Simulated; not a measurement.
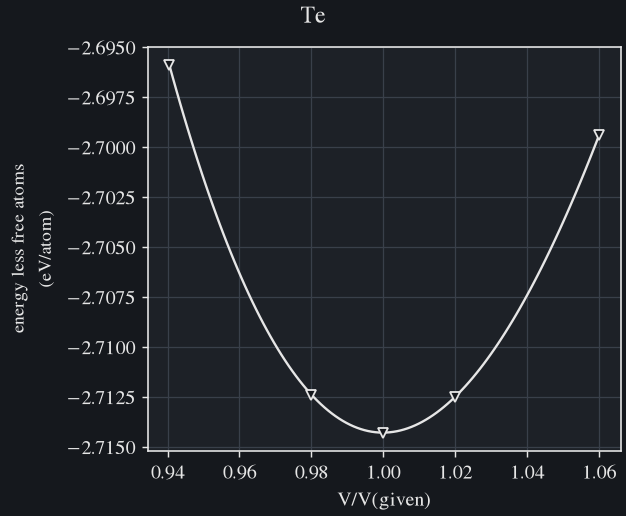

The plot gives the computed energy less free atoms against V/V(given) for Te, space group Fm-3m (No. 225).

Structure:
```xyz
1
Lattice="0.0000 2.4171 2.4171 2.4171 0.0000 2.4171 2.4171 2.4171 0.0000" Properties=species:S:1:pos:R:3 pbc="T T T"
Te    0.0000    0.0000    0.0000
```

How it was computed, with an electronic-structure code: periodic Kohn-Sham DFT of a crystal at fixed atoms, scaled to the stated factor times the given cell; pressure positive in compression, energy less spherical unpolarised free atoms. Level: PBE.

method all-electron LAPW; relativity scalar; k mesh 14×14×14; occupations Fermi–Dirac; smearing width 0.05 eV; basis error target 0.25 (meV/atom); nucleus Gaussian.

V(given) is 28.24 Å³/atom.

From this curve and the settings, what does the calculation give for the pressure at the same points?

The pressure falls from 3.724 GPa at V/V(given) 0.941 to −2.655 GPa at 1.060, and changes sign near 1.000.

| V/V(given) | pressure (GPa) |
| --- | --- |
| 0.941 | 3.724 |
| 0.980 | 1.105 |
| 1.000 | 0.000 |
| 1.020 | −0.984 |
| 1.060 | −2.655 |

Note: no spin-orbit coupling on heavy atoms.

Time and hardware: 5 timed runs behind this took 6 to 8.7 s of wall time each (median 6.2 s), on one thread (processor not recorded). The program was a development build.
